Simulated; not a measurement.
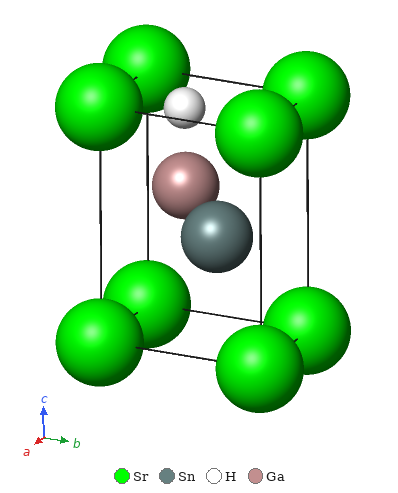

Crystal structure, spheres-only style, seen slightly off an axis. The lines enclose the cell (the run's own, in a reduced setting); boundary atoms appear with their images.

```yaml
crystal:
  lattice:
    - [-2.23470, -3.77028, 0.02718]
    - [2.34458, -3.83372, 0.01287]
    - [-0.01657, -0.02677, 5.09233]
  atoms:
    - { symbol: Sr, position: [0.02591, 0.99802, 0.00089] }
    - { symbol: Sn, position: [0.68036, 0.63060, 0.46413] }
    - { symbol: H, position: [0.34247, 0.33078, 0.92340] }
    - { symbol: Ga, position: [0.34960, 0.33885, 0.59582] }
```

Level of theory and settings: unnamed code, DFT, PAW plane waves, r2SCAN, cutoff 500 eV, k-points about 0.33 Å⁻¹ apart, Fermi-Dirac smearing of 0.1 eV, no spin polarisation.

Question: How are the electrons shared out in a Bader analysis?

Answer: Sr +1.43 e; Ga 0.00 e; Sn -0.85 e; H -0.59 e.

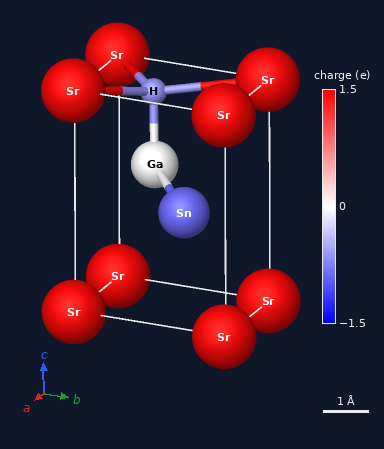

The atoms coloured by those charges.

Provenance: a known structure type with the cell strained and the atoms shaken on purpose; not relaxed. The program was used for an electronic-structure calculation on it.

At this level of theory the cell isn't at rest (force components up to 2.0 eV/Å), so its distances can differ from those at equilibrium, the more so the softer the solid.

The run behind this (4 atoms in its input) took 51 s of wall time on 2 threads (processor not recorded). The program was a development build.
